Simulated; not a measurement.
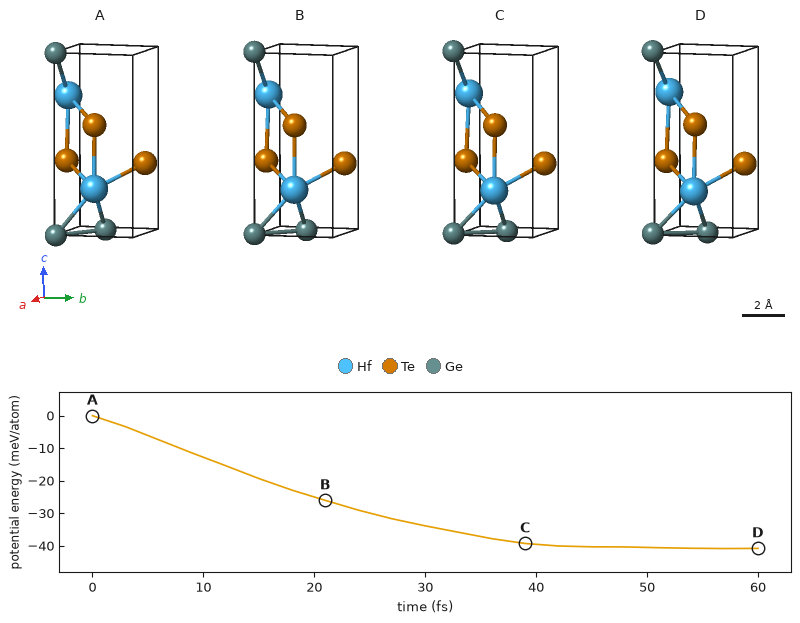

First-principles dynamics of a 6-atom cell of HfGeTe, 60 fs long. Frames (A at 0 fs, B at 21 fs, C at 39 fs, D at 60 fs) and the history of the run. The picture is a ball-and-stick view of the simulation cell, seen slightly off an axis. Bonds to atoms that aren't drawn are left out.

These are results of DFT, PAW plane waves, PBE, not measurements. Settings: plane-wave cutoff 420 eV; k-point mesh 4 × 4 × 2; Fermi-Dirac smearing 0.1 eV; Langevin thermostat (NVT); set temperature 300 K; time step 3 fs.

What happens in this trajectory?

In the second half of the run the atoms are, in the root-mean-square, this far from where they began (common drift taken out): Ge 0.15 Å, Hf 0.14 Å, Te 0.08 Å. The run lasts only 60 fs, too short to tell vibration from diffusion. Over the second half the temperature averages 456 K (spread ±34 K). That is above the set 300 K, because the structure releases potential energy faster than the thermostat removes it. The potential energy in the second half lies on average 39.1 meV per atom below the first frame.

Limits of the set-up: the k-point mesh may be coarse for a cell with partly filled bands.

The run took of the order of 5 core-minutes on a shared host.
